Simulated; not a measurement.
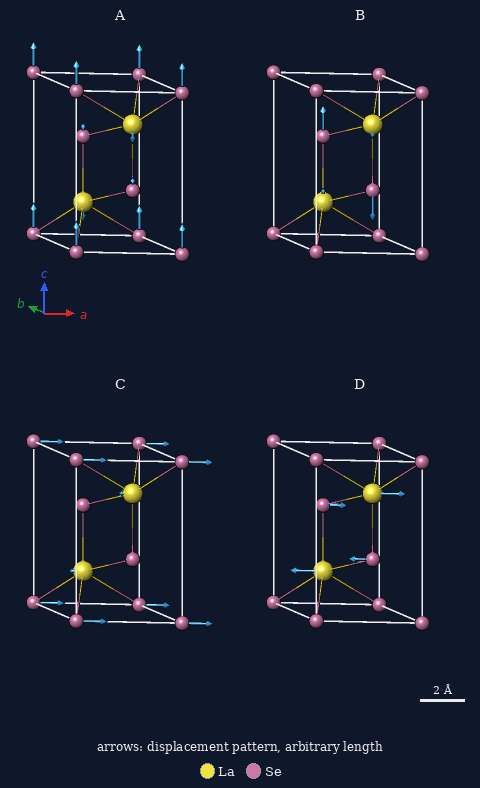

Four optical modes of crystalline La2Se3 (a generated structure) at the zone centre, in no order (one member of each degenerate set). The blue arrows give the relative displacements of the atoms. The picture is a ball-and-stick view of the cell of the calculation, seen slightly off an axis.

All numbers below come from DFT PBE, scalar-relativistic, plane waves, PAW. Set-up: plane-wave cutoff 420 eV; k-point mesh 6 × 6 × 4; occupations fixed; no spin polarisation.

Frequencies are those without the non-analytic (LO–TO) term.

**Order them from the lowest to the highest frequency (imaginary ones first).**

D (63 cm⁻¹), C (87 cm⁻¹), A (104 cm⁻¹), B (137 cm⁻¹). D, E_g: The Se (1a) atoms stay at rest; all motion is along a; atoms of one kind move against one another, with no net shift of any sublattice; the kinetic energy is shared as La 77 %, Se 23 %. C, E_u: The Se (1a) sublattice moves against the La and Se (2d) sublattices, along a; the kinetic energy is shared as Se 84 %, La 16 %. A, A₂u: The Se (1a) and Se (2d) sublattices move against the La sublattice, along c; the kinetic energy is shared as Se 62 %, La 38 %. B, A₁g: The Se (1a) atoms stay at rest; all motion is along c; atoms of one kind move against one another, with no net shift of any sublattice; the kinetic energy is shared as Se 91 %, La 9 %.

The PBE phonon run behind this took 13 min (wall time) on one thread of Arm Neoverse V2, with a peak memory of 1.6 GiB. Launch command: `dft run input.yaml --threads 1 --pin off --max-ram 2560MiB --backend cpu --events-out ev --progress --plain --runs-dir out`. The host was shared with other jobs. The program was a development build.
